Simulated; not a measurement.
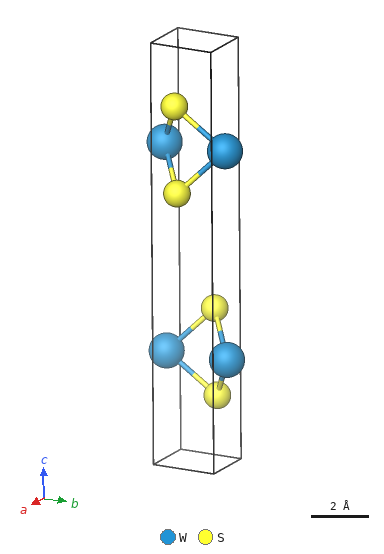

A ball-and-stick rendering, viewed slightly off an axis. Atoms at the boundary of the conventional unit cell (the box) are drawn once for each face, edge or corner they touch. Cell: a = 3.19 Å, b = 3.19 Å, c = 15.29 Å, α = 87.79°, β = 88.71°, γ = 60.01°.

Its origin is a structure type filled with these elements by a generator (whether the compound takes this form wasn't checked). Earlier steps of the study may have refined or changed the cell and positions. It was the input of a calculation with the program.

**Describe the arrangement of the atoms.**

The material is WS2. Space group: P-1 (No. 2). Lattice: primitive triclinic. With Z = 2, the cell contains 2 W, 4 S. W is linked to six S in a trigonal prismatic arrangement at about 2.4 Å. Each S is bonded to three W in a trigonal pyramidal arrangement at about 2.4 Å. Some metal-metal contacts may not be counted. The contacts within bonding distance build WS2 layers parallel to (001).

The calculation used DFT PBE, scalar-relativistic, plane waves, PAW, with a plane-wave cutoff of 420 eV, k-points about 0.23 Å⁻¹ apart, Gaussian smearing of 0.02 eV, no spin polarisation.

**Predict the gap.**

A semiconductor at this level, with a gap of 1.84 eV, indirect.

**List the Bader charges.**

W +1.38 e; S -0.69 e.

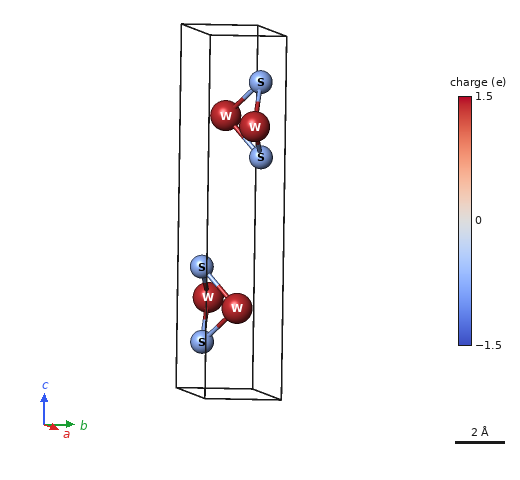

The atoms coloured by those charges. The run's cell of 6 atoms is drawn, so axes and origin can differ from the first picture.

**Is the structure in equilibrium?**

Yes. All forces vanish to within 0.01 eV/Å. The pressure is 0.0 GPa, close to zero.

Time and hardware: the PBE single point behind this (6 atoms in its input) took 3 min (wall time) on one thread of Arm Neoverse V1, with a peak memory of 1.1 GiB. The command was `dft run input.yaml --threads 1 --pin off --max-ram 2048MiB --backend cpu --events-out ev --progress --plain --runs-dir out`. The host was shared with other jobs. The program was a development build.
